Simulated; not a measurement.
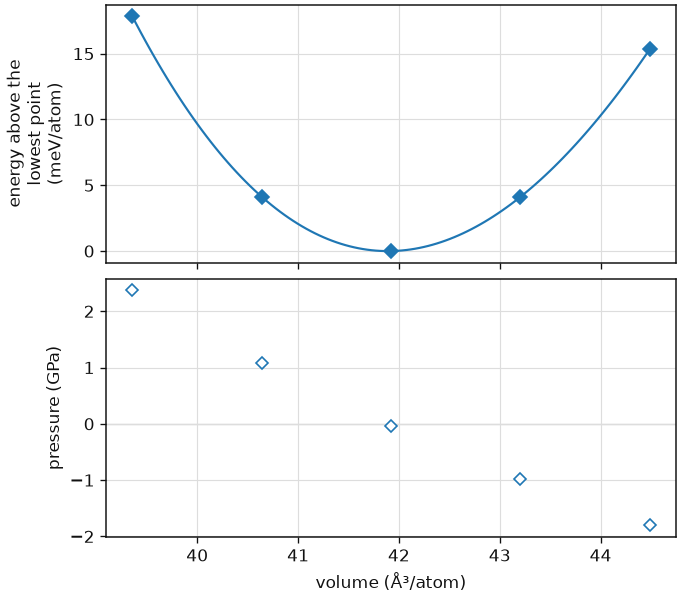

The figure shows the energy above the lowest point and pressure against volume for Sb, space group Fd-3m (No. 227) (one of a set of cubic test structures, which need not be the stable phase).

How it was computed, with a development build: equation of state of a cubic crystal from periodic Kohn-Sham density functional theory without spin, third-order Birch-Murnaghan fit to the free energies; pressure of the converged LAPW basis. Level: r2SCAN.

- structure type: diamond
- atoms in cell: 2
- space group number: 227
- lattice centring: face-centred primitive
- k mesh: 9×9×9
- occupation method: Fermi–Dirac
- occupation width: 0.1 eV
- datasets: all-electron LAPW
- density tolerance: 1e−09 eV
- bands: 28
- nucleus: point
- search for lower states: default

Question: Give the fitted equation-of-state parameters.

Answer: A third-order Birch–Murnaghan fit gives V0 = 41.89 Å³/atom, B0 = 33.7 GPa and B′ = 3.9.

Question: Read off the course of the pressure.

Answer: It falls from 2.371 GPa at volume 39.36 Å³/atom to −1.802 GPa at 44.49 Å³/atom, and changes sign near 41.9 Å³/atom.

Limits of the calculation: cubic model structure, not the ambient form.
